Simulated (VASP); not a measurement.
**Geometry relaxation, with input and output: Al (part 2 of 3)**

Al (P6₃/mmc, 2 atoms in the cell); Kohn-Sham DFT of a periodic cell, PBE, VASP PAW PBE potentials, recommended, no spin polarisation (VASP 6.6.1); cutoff 600 eV, 8×8×4 k-mesh, Gaussian smearing of 0.05 eV. The structure was made by a generator; it need not be a known phase.

Geometry of the input (Å; fractional positions):
```
2.8636  0.0000  0.0000
-1.4318  2.4799  0.0000
0.0000  0.0000  4.6772
Al 0.3333  0.6667  0.7500
Al 0.6667  0.3333  0.2500
```

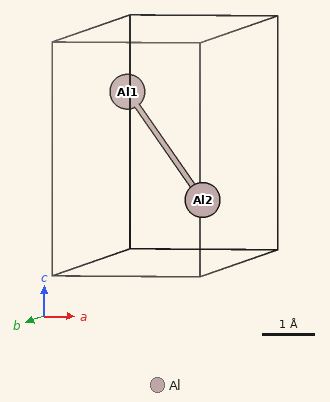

**Figure 1.** The geometry at step 7 of the log (ball-and-stick view of the cell of the calculation, seen at an oblique angle; atoms are numbered from 1 in the order of the input).

Parts of OUTCAR, continued
```
  energy without entropy =       -7.33476183  energy(sigma->0) =       -7.33599219

------------------------ aborting loop because EDIFF is reached ----------------------------------------

  FORCE on cell =-STRESS in cart. coord.  units (eV):
  Direction    XX          YY          ZZ          XY          YZ          ZX
  --------------------------------------------------------------------------------------
  -------------------------------------------------------------------------------------
  Total        0.0682786      0.0682786      0.0001807      0.0000000     -0.0000000      0.0000000
  in kB        3.2935240      3.2935240      0.0087183      0.0000000     -0.0000000      0.0000000
  external PRESSURE =       2.1985888 kB  Pullay stress =       0.0000000 kB

 VOLUME and BASIS-vectors are now :
 -----------------------------------------------------------------------------
  energy-cutoff  :      600.00
  volume of cell :       33.21
      direct lattice vectors                 reciprocal lattice vectors
     2.863581842  0.000000000  0.000000000     0.349212998  0.201618218  0.000000000
    -1.431790921  2.479934621  0.000000000     0.000000000  0.403236437  0.000000000
     0.000000000  0.000000000  4.677183676     0.000000000  0.000000000  0.213803876

 POSITION                                       TOTAL-FORCE (eV/Angst)
 -----------------------------------------------------------------------------------
     -0.00000      1.65329      3.50789         0.000000     -0.000000      0.000000
      1.43179      0.82664      1.16930        -0.000000      0.000000      0.000000
 -----------------------------------------------------------------------------------
    total drift:                               -0.000000      0.000000     -0.000000

  FREE ENERGIE OF THE ION-ELECTRON SYSTEM (eV)
  ---------------------------------------------------
  free  energy   TOTEN  =        -7.3372225496 eV

  energy  without entropy=       -7.3347618337  energy(sigma->0) =       -7.33599219

--------------------------------------- Ionic step        2  -------------------------------------------

 number of electron       6.0000000 magnetization

------------------------ aborting loop because EDIFF is reached ----------------------------------------

  FORCE on cell =-STRESS in cart. coord.  units (eV):
  Direction    XX          YY          ZZ          XY          YZ          ZX
  --------------------------------------------------------------------------------------
  -------------------------------------------------------------------------------------
  Total        0.0496127      0.0496127     -0.1197736      0.0000000      0.0000000      0.0000000
  in kB        2.3852706      2.3852706     -5.7584583      0.0000000      0.0000000      0.0000000
  external PRESSURE =      -0.3293057 kB  Pullay stress =       0.0000000 kB

 VOLUME and BASIS-vectors are now :
 -----------------------------------------------------------------------------
  energy-cutoff  :      600.00
  volume of cell :       33.32
      direct lattice vectors                 reciprocal lattice vectors
     2.868298076  0.000000000  0.000000000     0.348638800  0.201286705  0.000000000
    -1.434149038  2.484018999  0.000000000     0.000000000  0.402573410  0.000000000
     0.000000000 -0.000000000  4.677204067     0.000000000 -0.000000000  0.213802944

 POSITION                                       TOTAL-FORCE (eV/Angst)
 -----------------------------------------------------------------------------------
     -0.00000      1.65601      3.50790        -0.000000      0.000000      0.000000
      1.43415      0.82801      1.16930         0.000000     -0.000000      0.000000
 -----------------------------------------------------------------------------------
    total drift:                               -0.000000      0.000000     -0.000000

  FREE ENERGIE OF THE ION-ELECTRON SYSTEM (eV)
  ---------------------------------------------------
  free  energy   TOTEN  =        -7.3374137383 eV

  energy  without entropy=       -7.3347143032  energy(sigma->0) =       -7.33606402

--------------------------------------- Ionic step        3  -------------------------------------------

 number of electron       6.0000000 magnetization

------------------------ aborting loop because EDIFF is reached ----------------------------------------

  FORCE on cell =-STRESS in cart. coord.  units (eV):
  Direction    XX          YY          ZZ          XY          YZ          ZX
  --------------------------------------------------------------------------------------
  -------------------------------------------------------------------------------------
  Total       -0.0411562     -0.0411562     -0.3466390      0.0000000      0.0000000      0.0000000
  in kB       -1.9616960     -1.9616960    -16.5224164      0.0000000      0.0000000      0.0000000
  external PRESSURE =      -6.8152695 kB  Pullay stress =       0.0000000 kB

 VOLUME and BASIS-vectors are now :
 -----------------------------------------------------------------------------
  energy-cutoff  :      600.00
  volume of cell :       33.61
      direct lattice vectors                 reciprocal lattice vectors
     2.880688047  0.000000000  0.000000000     0.347139289  0.200420962  0.000000000
    -1.440344024  2.494749029  0.000000000     0.000000000  0.400841924  0.000000000
     0.000000000 -0.000000000  4.677257636     0.000000000 -0.000000000  0.213800495

 POSITION                                       TOTAL-FORCE (eV/Angst)
 -----------------------------------------------------------------------------------
     -0.00000      1.66317      3.50794         0.000000     -0.000000      0.000000
      1.44034      0.83158      1.16931        -0.000000      0.000000      0.000000
 -----------------------------------------------------------------------------------
    total drift:                               -0.000000      0.000000     -0.000000

  FREE ENERGIE OF THE ION-ELECTRON SYSTEM (eV)
  ---------------------------------------------------
  free  energy   TOTEN  =        -7.3375261390 eV

  energy  without entropy=       -7.3350545759  energy(sigma->0) =       -7.33629036

[... ionic steps 4 to 12 ...]

--------------------------------------- Ionic step       13  -------------------------------------------

 number of electron       6.0000000 magnetization

------------------------ aborting loop because EDIFF is reached ----------------------------------------

  FORCE on cell =-STRESS in cart. coord.  units (eV):
  Direction    XX          YY          ZZ          XY          YZ          ZX
  --------------------------------------------------------------------------------------
  -------------------------------------------------------------------------------------
  Total       -0.1042640     -0.1042640     -0.0226942      0.0000000      0.0000000      0.0000000
  in kB       -4.9880198     -4.9880198     -1.0856978      0.0000000      0.0000000      0.0000000
  external PRESSURE =      -3.6872458 kB  Pullay stress =       0.0000000 kB

 VOLUME and BASIS-vectors are now :
 -----------------------------------------------------------------------------
  energy-cutoff  :      600.00
  volume of cell :       33.49
      direct lattice vectors                 reciprocal lattice vectors
     2.884181712  0.000000000  0.000000000     0.346718792  0.200178188  0.000000000
    -1.442090856  2.497774631  0.000000000     0.000000000  0.400356376  0.000000000
     0.000000000 -0.000000000  4.648799436     0.000000000 -0.000000000  0.215109302

 POSITION                                       TOTAL-FORCE (eV/Angst)
 -----------------------------------------------------------------------------------
     -0.00000      1.66518      3.48660         0.000000     -0.000000      0.000000
      1.44209      0.83259      1.16220        -0.000000      0.000000      0.000000
 -----------------------------------------------------------------------------------
    total drift:                               -0.000000      0.000000     -0.000000

  FREE ENERGIE OF THE ION-ELECTRON SYSTEM (eV)
  ---------------------------------------------------
  free  energy   TOTEN  =        -7.3385846267 eV

  energy  without entropy=       -7.3362819863  energy(sigma->0) =       -7.33743331

--------------------------------------- Ionic step       14  -------------------------------------------

 number of electron       6.0000000 magnetization

------------------------ aborting loop because EDIFF is reached ----------------------------------------

  FORCE on cell =-STRESS in cart. coord.  units (eV):
  Direction    XX          YY          ZZ          XY          YZ          ZX
  --------------------------------------------------------------------------------------
  -------------------------------------------------------------------------------------
  Total       -0.0868889     -0.0868889     -0.0193118      0.0000000      0.0000000      0.0000000
  in kB       -4.1602823     -4.1602823     -0.9246560      0.0000000      0.0000000      0.0000000
  external PRESSURE =      -3.0817402 kB  Pullay stress =       0.0000000 kB

 VOLUME and BASIS-vectors are now :
 -----------------------------------------------------------------------------
  energy-cutoff  :      600.00
  volume of cell :       33.46
      direct lattice vectors                 reciprocal lattice vectors
     2.883122248  0.000000000  0.000000000     0.346846201  0.200251748  0.000000000
    -1.441561124  2.496857109  0.000000000     0.000000000  0.400503496  0.000000000
     0.000000000 -0.000000000  4.648312471     0.000000000 -0.000000000  0.215131837

 POSITION                                       TOTAL-FORCE (eV/Angst)
 -----------------------------------------------------------------------------------
     -0.00000      1.66457      3.48623        -0.000000      0.000000      0.000000
      1.44156      0.83229      1.16208         0.000000     -0.000000      0.000000
 -----------------------------------------------------------------------------------
    total drift:                               -0.000000      0.000000     -0.000000

  FREE ENERGIE OF THE ION-ELECTRON SYSTEM (eV)
  ---------------------------------------------------
  free  energy   TOTEN  =        -7.3386572297 eV

  energy  without entropy=       -7.3363592010  energy(sigma->0) =       -7.33750822

--------------------------------------- Ionic step       15  -------------------------------------------

 number of electron       6.0000000 magnetization

 Free energy of the ion-electron system (eV)
  ---------------------------------------------------
  ext. energy  EPLUGINS =         0.00000000
  ---------------------------------------------------
  free energy    TOTEN  =        -7.33879312 eV

  energy without entropy =       -7.33650492  energy(sigma->0) =       -7.33764902

 E-fermi :   8.0420     XC(G=0): -10.1574     alpha+bet :-14.7080

 val. band max:        7.8493820977   @ k =   0.3750   0.1250   0.0000
 cond. band min:       8.0614482316   @ k =   0.3750   0.1250   0.2500
 fundamental gap:      0.2120661339
 Fermi energy:         8.0419820570

 k-point     1 :       0.0000    0.0000    0.0000
  band No.  band energies     occupation
      1      -3.1772      2.00000
      2       3.4107      2.00000
      3       3.6491      2.00000
      4      18.1580      0.00000
      5      18.1580      0.00000
      6      18.6444      0.00000
      7      18.6444      0.00000

 k-point     2 :       0.1250    0.0000    0.0000
  band No.  band energies     occupation
      1      -2.8059      2.00000
      2       3.7554      2.00000
      3       4.0113      2.00000
      4      14.1485      0.00000
      5      16.1421      0.00000
      6      17.5637      0.00000
      7      20.1023      0.00000

 k-point     3 :       0.2500    0.0000    0.0000
  band No.  band energies     occupation
      1      -1.6981      2.00000
      2       4.7890      2.00000
      3       5.0703      2.00000
      4       9.7977      0.00000
      5      14.5488      0.00000
      6      15.3712      0.00000
      7      15.8548      0.00000

 k-point     4 :       0.3750    0.0000    0.0000
  band No.  band energies     occupation
      1       0.1285      2.00000
      2       5.6605      2.00000
      3       6.5036      2.00000
      4       7.1493      2.00000
      5      12.1171      0.00000
      6      12.3297      0.00000
      7      13.5947      0.00000

 k-point     5 :       0.5000    0.0000    0.0000
  band No.  band energies     occupation
      1       2.5310      2.00000
      2       2.7602      2.00000
      3       8.5074      0.00000
      4       9.0975      0.00000
      5       9.4292      0.00000
      6       9.6837      0.00000
      7      13.2772      0.00000

 [... the levels of 18 k-points are left out ...]

 k-point    24 :       0.3750    0.0000    0.5000
  band No.  band energies     occupation
      1       1.7911      2.00000
      2       1.7911      2.00000
      3       7.4898      2.00000
      4       7.4898      2.00000
      5      14.3901      0.00000
      6      14.3901      0.00000
      7      15.0651      0.00000

 [... further k-points ...]

------------------------ aborting loop because EDIFF is reached ----------------------------------------

  FORCE on cell =-STRESS in cart. coord.  units (eV):
  Direction    XX          YY          ZZ          XY          YZ          ZX
  --------------------------------------------------------------------------------------
  -------------------------------------------------------------------------------------
  Total       -0.0316728     -0.0316728     -0.0086677      0.0000000      0.0000000      0.0000000
  in kB       -1.5203349     -1.5203349     -0.4160627      0.0000000      0.0000000      0.0000000
  external PRESSURE =      -1.1522442 kB  Pullay stress =       0.0000000 kB

 VOLUME and BASIS-vectors are now :
 -----------------------------------------------------------------------------
  energy-cutoff  :      600.00
  volume of cell :       33.38
      direct lattice vectors                 reciprocal lattice vectors
     2.879943857  0.000000000  0.000000000     0.347228991  0.200472751  0.000000000
    -1.439971929  2.494104542  0.000000000     0.000000000  0.400945503  0.000000000
     0.000000000 -0.000000000  4.646851578     0.000000000 -0.000000000  0.215199471

 POSITION                                       TOTAL-FORCE (eV/Angst)
 -----------------------------------------------------------------------------------
     -0.00000      1.66274      3.48514         0.000000      0.000000      0.000000
      1.43997      0.83137      1.16171        -0.000000     -0.000000      0.000000
 -----------------------------------------------------------------------------------
    total drift:                               -0.000000      0.000000     -0.000000

  FREE ENERGIE OF THE ION-ELECTRON SYSTEM (eV)
  ---------------------------------------------------
  free  energy   TOTEN  =        -7.3387931202 eV

  energy  without entropy=       -7.3365049156  energy(sigma->0) =       -7.33764902

 reached required accuracy - stopping structural energy minimisation
```

CONTCAR
```
Al
   1.00000000000000
     2.8799438573945522    0.0000000000000000    0.0000000000000000
    -1.4399719286972761    2.4941045420162546    0.0000000000000000
     0.0000000000000000   -0.0000000000000000    4.6468515779258892
  Al
     2
Direct
     0.3333333332999970    0.6666666667000030    0.7500000000000000
     0.6666666667000030    0.3333333332999970    0.2500000000000000

  0.00000000E+00  0.00000000E+00  0.00000000E+00
  0.00000000E+00  0.00000000E+00  0.00000000E+00
```

Trajectory as extended XYZ (Å, eV, eV/Å), 15 frames, from step=0 to step=14
```
2
Lattice="2.8636 0.0000 0.0000 -1.4318 2.4799 0.0000 0.0000 0.0000 4.6772" Properties=species:S:1:pos:R:3:forces:R:3 step=0 energy=-7.33722
Al    0.0000    1.6533    3.5079    0.0000   0.0000   0.0000
Al    1.4318    0.8266    1.1693    0.0000   0.0000   0.0000
2
Lattice="2.8683 0.0000 0.0000 -1.4341 2.4840 0.0000 0.0000 -0.0000 4.6772" Properties=species:S:1:pos:R:3:forces:R:3 step=1 energy=-7.33741
Al    0.0000    1.6560    3.5079    0.0000   0.0000   0.0000
Al    1.4341    0.8280    1.1693    0.0000   0.0000   0.0000
2
Lattice="2.8807 0.0000 0.0000 -1.4403 2.4947 0.0000 0.0000 -0.0000 4.6773" Properties=species:S:1:pos:R:3:forces:R:3 step=2 energy=-7.33753
Al    0.0000    1.6632    3.5079    0.0000   0.0000   0.0000
Al    1.4403    0.8316    1.1693    0.0000   0.0000   0.0000
2
Lattice="2.8750 0.0000 0.0000 -1.4375 2.4898 0.0000 0.0000 -0.0000 4.6772" Properties=species:S:1:pos:R:3:forces:R:3 step=3 energy=-7.33757
Al    0.0000    1.6599    3.5079    0.0000   0.0000   0.0000
Al    1.4375    0.8299    1.1693    0.0000   0.0000   0.0000
2
Lattice="2.8765 0.0000 0.0000 -1.4383 2.4911 0.0000 0.0000 -0.0000 4.6772" Properties=species:S:1:pos:R:3:forces:R:3 step=4 energy=-7.33758
Al    0.0000    1.6607    3.5079    0.0000   0.0000   0.0000
Al    1.4383    0.8304    1.1693    0.0000   0.0000   0.0000
2
Lattice="2.8771 0.0000 0.0000 -1.4386 2.4916 0.0000 0.0000 -0.0000 4.6768" Properties=species:S:1:pos:R:3:forces:R:3 step=5 energy=-7.33761
Al    0.0000    1.6611    3.5076    0.0000   0.0000   0.0000
Al    1.4386    0.8306    1.1692    0.0000   0.0000   0.0000
2
Lattice="2.8789 0.0000 0.0000 -1.4395 2.4932 0.0000 0.0000 -0.0000 4.6754" Properties=species:S:1:pos:R:3:forces:R:3 step=6 energy=-7.33769
Al    0.0000    1.6621    3.5066    0.0000   0.0000   0.0000
Al    1.4395    0.8311    1.1689    0.0000   0.0000   0.0000
2
Lattice="2.8826 0.0000 0.0000 -1.4413 2.4964 0.0000 0.0000 -0.0000 4.6728" Properties=species:S:1:pos:R:3:forces:R:3 step=7 energy=-7.33778
Al    0.0000    1.6642    3.5046    0.0000   0.0000   0.0000
Al    1.4413    0.8321    1.1682    0.0000   0.0000   0.0000
2
Lattice="2.8827 0.0000 0.0000 -1.4413 2.4965 0.0000 0.0000 -0.0000 4.6712" Properties=species:S:1:pos:R:3:forces:R:3 step=8 energy=-7.33788
Al    0.0000    1.6643    3.5034    0.0000   0.0000   0.0000
Al    1.4413    0.8322    1.1678    0.0000   0.0000   0.0000
2
Lattice="2.8830 0.0000 0.0000 -1.4415 2.4967 0.0000 0.0000 -0.0000 4.6666" Properties=species:S:1:pos:R:3:forces:R:3 step=9 energy=-7.33813
Al    0.0000    1.6645    3.5000    0.0000   0.0000   0.0000
Al    1.4415    0.8322    1.1667    0.0000   0.0000   0.0000
2
Lattice="2.8836 0.0000 0.0000 -1.4418 2.4973 0.0000 0.0000 -0.0000 4.6574" Properties=species:S:1:pos:R:3:forces:R:3 step=10 energy=-7.33848
Al    0.0000    1.6648    3.4931    0.0000   0.0000   0.0000
Al    1.4418    0.8324    1.1644    0.0000   0.0000   0.0000
2
Lattice="2.8848 0.0000 0.0000 -1.4424 2.4983 0.0000 0.0000 -0.0000 4.6390" Properties=species:S:1:pos:R:3:forces:R:3 step=11 energy=-7.33845
Al    0.0000    1.6656    3.4793    0.0000   0.0000   0.0000
Al    1.4424    0.8328    1.1598    0.0000   0.0000   0.0000
2
Lattice="2.8842 0.0000 0.0000 -1.4421 2.4978 0.0000 0.0000 -0.0000 4.6488" Properties=species:S:1:pos:R:3:forces:R:3 step=12 energy=-7.33858
Al    0.0000    1.6652    3.4866    0.0000   0.0000   0.0000
Al    1.4421    0.8326    1.1622    0.0000   0.0000   0.0000
2
Lattice="2.8831 0.0000 0.0000 -1.4416 2.4969 0.0000 0.0000 -0.0000 4.6483" Properties=species:S:1:pos:R:3:forces:R:3 step=13 energy=-7.33866
Al    0.0000    1.6646    3.4862    0.0000   0.0000   0.0000
Al    1.4416    0.8323    1.1621    0.0000   0.0000   0.0000
2
Lattice="2.8799 0.0000 0.0000 -1.4400 2.4941 0.0000 0.0000 -0.0000 4.6469" Properties=species:S:1:pos:R:3:forces:R:3 step=14 energy=-7.33879
Al    0.0000    1.6627    3.4851    0.0000   0.0000   0.0000
Al    1.4400    0.8314    1.1617    0.0000   0.0000   0.0000
```

The PBE cell relaxation behind this (2 atoms in its input) took 29 s of wall time on one MPI rank of Intel Xeon Platinum 8488C (Sapphire Rapids). The command was `mpirun -np 1 vasp_std > vasp.out`. The host was shared, so the time is rough.
